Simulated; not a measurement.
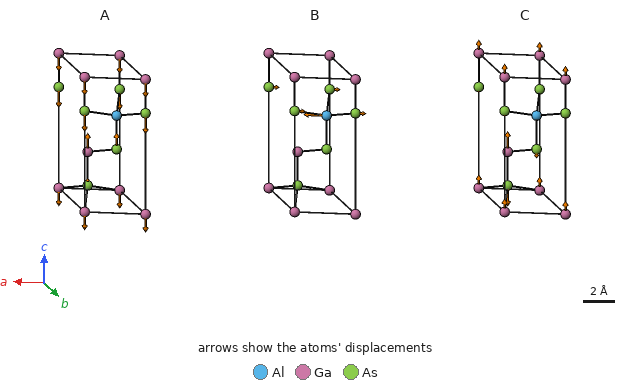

Three optical modes of a crystal of AlGa2As3 (a generated structure) at the zone centre, in no order (one member of each degenerate set). The orange arrows are the displacements of the atoms (eigenvector over the root of the mass), of arbitrary overall length and sign. Style: ball-and-stick. Shown: the cell of the calculation, from a free direction.

Computed with an electronic-structure code, DFT PBE, scalar-relativistic, plane waves, PAW. Settings: plane-wave cutoff 420 eV; k-point mesh 12 × 12 × 4; occupations fixed; no spin polarisation.

Frequencies are those without the non-analytic (LO–TO) term.

### Order them from the lowest to the highest frequency (imaginary ones first).

A (153 cm⁻¹), C (251 cm⁻¹), B (341 cm⁻¹). A, A₁: The Al atoms hardly move; the As (1a) and Ga (1a) sublattices move against the Ga (1c) and As (1b) and As (1c) sublattices, along c; the kinetic energy is shared as As 54 %, Ga 46 %. C, A₁: The As (1c) and As (1b) and As (1a) and Al sublattices move against the Ga (1c) and Ga (1a) sublattices, along c; it stretches short As–Ga bonds (2.48 Å); the kinetic energy is shared as Ga 52 %, As 48 %. B, E: The Ga (1a) and Ga (1c) and As (1c) and As (1b) atoms hardly move; the Al sublattice moves against the As (1a) sublattice, along a; it stretches short Al–As bonds (2.48 Å); the kinetic energy is shared as Al 74 %, As 26 %.

Time and hardware: the PBE phonon run behind this took 22 min on 4 threads of Arm Neoverse V1, with a peak memory of 4.1 GiB. Launch command: `dft run input.yaml --threads 4 --pin off --max-ram 8192MiB --backend cpu --events-out ev --progress --plain --runs-dir out`. The host was shared, so the time is rough. The program was a development build.
